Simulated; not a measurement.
System: diamond-type Si, space group Fd-3m (No. 227), 2 atoms in the primitive cell, relaxed with r2SCAN; unstrained, cubic a = 5.444 Å. The cell is sheared in the xy plane (engineering strain), and the atoms are relaxed again with r2SCAN. Points keep the names of the unstrained cell; those that the strain makes unlike carry their directions on the cubic axes x, y, z. Level of theory: PBE, built-in PAW set, no spin polarisation, no spin-orbit coupling, 8×8×8 k mesh, 420 eV cutoff.

At 0 % the lowest conduction levels at the points plotted lie 0.72 eV (X [001]), 0.72 eV (X [100]/[010]) and 2.56 eV (Γ) above the valence top at Γ.

How does each level move from −3 % to +4.31 %?

Answer. X [001] goes from 0.37 through a maximum of 0.72 eV near 0 % to 0.21 eV, X [100]/[010] goes from 0.58 through a maximum of 0.72 eV near 0 % to 0.52 eV and Γ goes from 2.25 through a maximum of 2.56 eV near 0 % to 2.12 eV. Unstrained, the X points are equivalent. At +4.31 % the lowest conduction level is 0.21 eV at X [001] and 0.52 eV at X [100]/[010] above the valence top, a splitting of 0.31 eV, or 71 meV for each 1 % of strain on average.

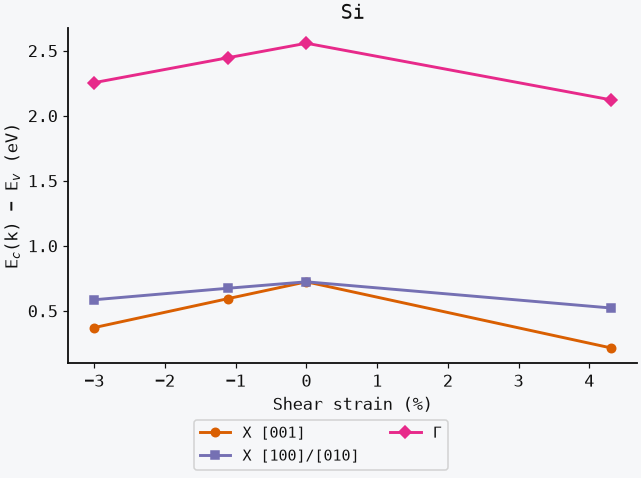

Lowest conduction level at each named k point, counted from the valence-band top at Γ.

| strain | X [001] (eV) | X [100]/[010] (eV) | Γ (eV) |
| --- | --- | --- | --- |
| −3 % | 0.37 | 0.58 | 2.25 |
| −1.11 % | 0.59 | 0.67 | 2.45 |
| 0 % | 0.72 | 0.72 | 2.56 |
| +4.31 % | 0.21 | 0.52 | 2.12 |

The smallest gap over all k points computed is 0.37, 0.54, 0.58 and 0.21 eV in turn; it lies up to 0.14 eV under the lowest value plotted. The strain splits the threefold valence top at Γ, and levels count from its highest part. LDA, GGA and most meta-GGA functionals understate gaps. The cell was built by a generator and needn't be a form met in nature.

Cost: 4 timed runs behind this (PBE single point; inputs of 2 atoms) needed 0.48 to 1.8 s of wall time each, on 2 to 4 threads of AMD EPYC 7R13 (Zen 3) or Intel Xeon at 2.5 GHz (Skylake/Cascade Lake), where recorded. Launch command of the longest: `dft run input.yaml --threads 4 --pin off --max-ram 4608MiB --backend cpu --events-out ev --progress --plain --runs-dir out`. Some hosts were shared with other jobs. The program was a development build.
